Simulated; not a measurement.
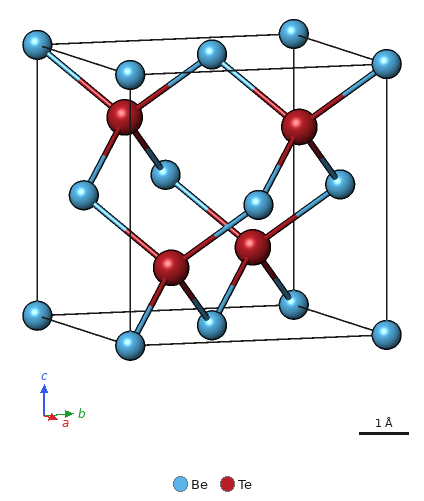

Lattice vibrations of a crystal of BeTe (a generated structure), space group F-43m (No. 216), at the zone centre. The picture is a ball-and-stick view of the conventional cell (4 times the calculation's cell), seen slightly off an axis. Lengths and directions refer to the drawn axes.

These are results of an electronic-structure code, DFT PBE, scalar-relativistic, plane waves, PAW, not measurements. Settings: plane-wave cutoff 420 eV; k-point mesh 10 × 10 × 10; occupations fixed; no spin polarisation.

Frequencies are those without the non-analytic (LO–TO) term.

Q: List the optical modes.

A: The calculation's cell holds 2 atoms, so there are 3 optical modes, in 1 level. The optical modes span T₂. No level is unstable.

| level | symmetry | frequency (cm⁻¹) | activity |
| --- | --- | --- | --- |
| 1 | T₂ | 454 | infrared- and Raman-active |

The modes drawn as arrows (one member of each degenerate set):

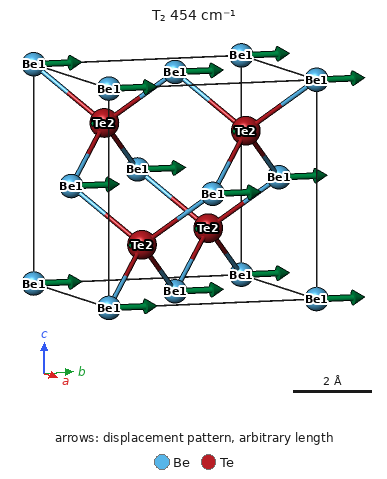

The PBE phonon run behind this took 3.3 min (wall time) on one thread of Arm Neoverse V1, with a peak memory of 0.87 GiB. The command was `dft run input.yaml --threads 1 --pin off --max-ram 2560MiB --backend cpu --events-out ev --progress --plain --runs-dir out`. The host was shared with other jobs. The program was a development build.
